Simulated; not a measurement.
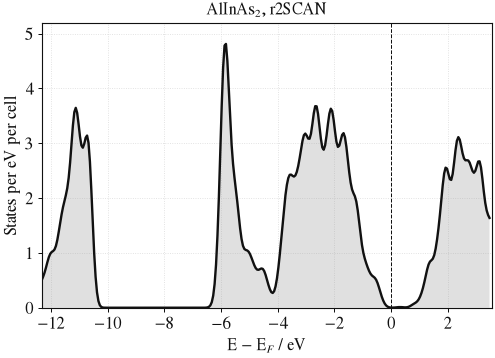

Density of states. Energies are counted from the Fermi level, put mid-gap where there is a gap. The curve is built from the levels of the k mesh with Gaussians 0.3 eV wide, which also blur the band edges.

Structure: AlInAs2, space group R3m (No. 160), 4 atoms in the cell, uniaxial (z) strain +4.1%.

Computed with an electronic-structure code: DFT, r2SCAN, plane waves, PAW, no spin polarisation, 8×8×8 k mesh, 500 eV cutoff.

> Is there a gap at the Fermi level, and how wide?

There is a gap; over the k points computed it is 0.64 eV (direct among those points).

> Where is the tallest peak of the filled states in the window?

Within the window shown, the tallest peak of the filled states lies 5.5 eV under the valence-band top, at about 4.8 states per eV and cell.

> How wide is the upper valence band?

The upper group of valence states starts about 5.9 eV under the valence-band top (which lies at −0.3 eV on this axis), with a gap beneath it; it holds about 12 electrons a cell.

Run time: the r2SCAN single point behind this (4 atoms in its input) took 12 s (wall time) on 4 threads (processor not recorded). Launch command: `dft run input.yaml --threads 4 --pin off --max-ram 3686MiB --backend cpu --events-out ev --progress --plain --runs-dir out`. The program was a development build.
